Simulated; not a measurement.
## Electronic structure of WC in real space

Input file:

```
crystal:
  lattice:
    - [1.64034611, -2.1180379, 0.0]
    - [1.64034611, 2.1180379, 0.0]
    - [0.0, 0.0, 4.3094211]
  atoms:
    - { symbol: W, position: [0.5, 0.5, 0.5] }
    - { symbol: C, position: [0.0, 0.0, 0.0] }
hamiltonian:
  xc: r2scan
  pseudopotentials: { kind: paw_fr }
magnetization:
  noncollinear: true
  spin_orbit: true
kpoints:
  mp_grid: { grid: [7, 7, 5] }
  band_path:
    path:
      - [[0.0, 0.0, 0.0], [0.3999489885, 0.3999489885, 0.0], [0.0, 0.5, 0.0], [0.0, 0.5, 0.5], [0.3999489885, 0.3999489885, 0.5], [0.0, 0.0, 0.5], [0.0, 0.0, 0.0], [-0.5, 0.5, 0.0], [-0.3999489885, 0.6000510115, 0.0], [-0.3999489885, 0.6000510115, 0.5], [-0.5, 0.5, 0.5], [-0.5, 0.5, 0.0]]
      - [[0.0, 0.0, 0.5], [-0.5, 0.5, 0.5]]
    npoints: 14
scf:
  occupations: { method: fermi_dirac, width: 0.05 }
  n_extra_bands: 6
output:
  forces: true
  stress: true
  eigenvalues: true
  fatbands: true
  write_density: true
  write_potential: true
  elf: true
  volumetric_format: npy
```

Command:

```sh
dft run input.yaml --threads 2 --pin off --max-ram 5632MiB --backend cpu --events-out ev --progress --plain --runs-dir out
```

Below, planes, directions and counts refer to the conventional cell (a = 3.28 Å, b = 4.24 Å, c = 4.31 Å, α = 90.00°, β = 90.00°, γ = 90.00°).

Space group Cmmm; a cell that goes back to a database of computed crystals (as listed there, or changed since), not necessarily the ambient phase; a generated structure, not necessarily the stable one; computed pressure about −34 GPa in this cell.

Method: Kohn-Sham DFT of a periodic cell, r2SCAN, spin-orbit coupling, built-in PAW.

The density is the valence pseudo-density of a PAW calculation; it isn't the true density close to the nuclei.

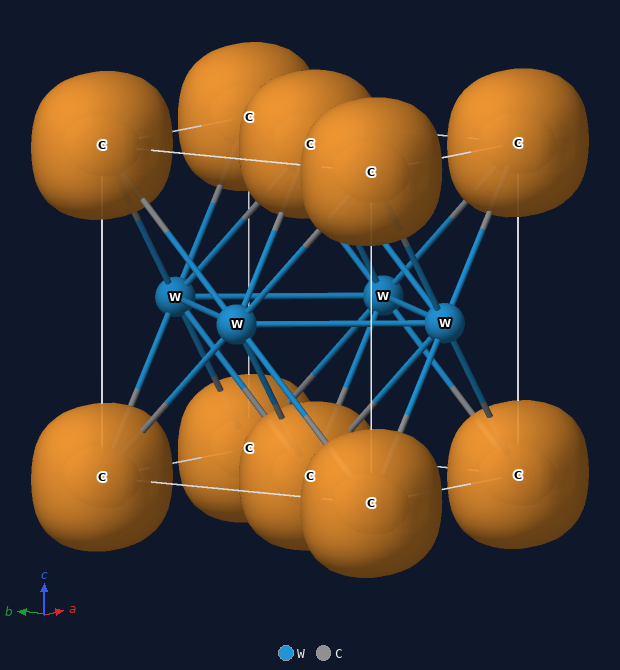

Figure 1. Isosurface of the ELF at 0.65 (orange), seen at an oblique angle. Core shells and regions of very low density are left out. Sticks mark near contacts.

What do the ELF domains correspond to?

Answer. The ELF exceeds this value in two regions wrapped around C (the valence shell of each), counted in one cell of 4 atoms. Any copies at cell faces, edges or corners count once. Profiles from the grid: W–W (2.68 Å): the ELF is about 0.45 at the midpoint. W–C (2.71 Å): the ELF is about 0.25 at the midpoint: no shared electron pair shows on this line.

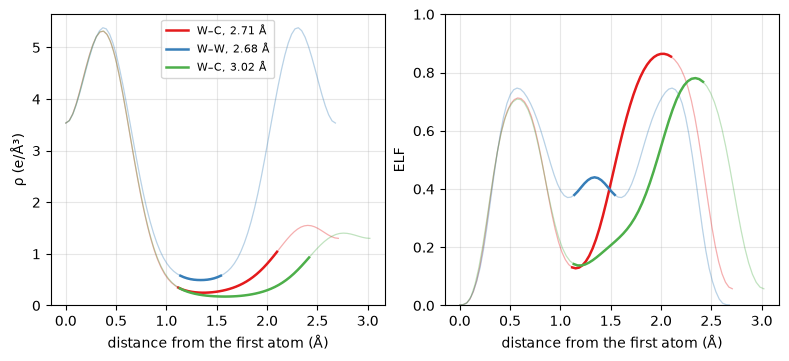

Figure 2. Valence charge density (pseudo) and ELF along straight lines between neighbouring atoms. Thin, pale parts lie inside the atomic spheres.

Compare the contacts.

Answer. W–C (2.71 Å): ρ at the midpoint is about 0.25 e/Å³; the ELF is about 0.25 at the midpoint (no localised pair shows between them).
W–W (2.68 Å): ρ is about 0.49 e/Å³ halfway; the ELF is about 0.45 at the midpoint.
W–C (3.02 Å): ρ is about 0.18 e/Å³ halfway; the ELF is about 0.20 at the midpoint (no shared electron pair shows on this line).

Does the calculation give a band gap?

Answer. It is metallic or semimetallic at this level of theory: no gap opens.

Time and hardware: the r2SCAN band structure with spin-orbit coupling behind this (2 atoms in its input) took 20 s (wall time) on 2 threads of Arm Neoverse V2, with a peak memory of 0.5 GiB. The host was shared, so the time is rough. The program was a development build.
